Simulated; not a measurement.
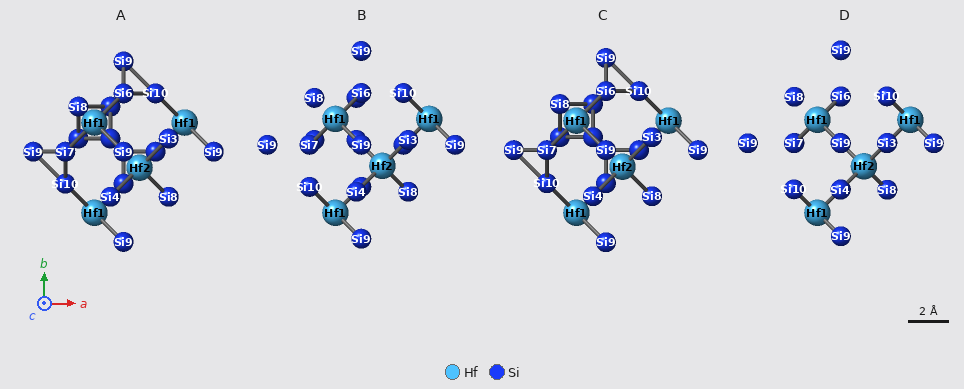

4 geometries from one relaxation of crystalline HfSi4 (a generated structure, set up in Fd-3m) (coarse preliminary run), in shuffled order. The picture is a ball-and-stick view of the atoms within 5.0 Å of the atom that moves most (axes of the conventional cell (4 times the calculation's cell)), seen along the c axis. Lengths and directions refer to the drawn axes.

Computed with an electronic-structure code, DFT PBE, scalar-relativistic, plane waves, PAW. Settings: plane-wave cutoff 420 eV; k-point mesh 4 × 4 × 4; occupations gaussian; smearing width 0.1 eV; no spin polarisation; cell and atoms relaxed; force threshold 0.04 eV/Å; at most 70 steps.

Put them in the order of the run, from the start to the converged end.

D, B, A, C. They are steps 0, 1, 3, 6, at +2190 meV per atom, +970 meV per atom, +31.8 meV per atom relative to the last. Over 5 accepted moves (6 points after the start) the energy falls by 2190 meV per atom. The largest force component goes from 5.6 to 0.0014 eV/Å. Pressure: 24.70 GPa at the start and −0.20 GPa at the end. The SCF was repeated once at an unchanged geometry on a basis and grid sized afresh for the cell, which shifted the energy by 0.1 meV per atom at most. The largest moves relative to the cell, 0.55 Å, are those of Si atoms. Hf stays in place. The volume changes by −2.6 %, with a = b = c 9.502 → 9.418 Å (−0.9 %). Among the contacts that change: Si–Si 3.329 → 2.394 Å, Hf–Si 2.076 → 2.612 Å. New near contacts form: Si–Si (3.33 → 2.39 Å). The space group stays Fd-3m (No. 227). Cost: 110 s on 1 thread of Intel(R) Xeon(R) Processor @ 2.50GHz (Skylake/Cascade Lake), with other jobs on the host, peak memory 0.51 GiB.
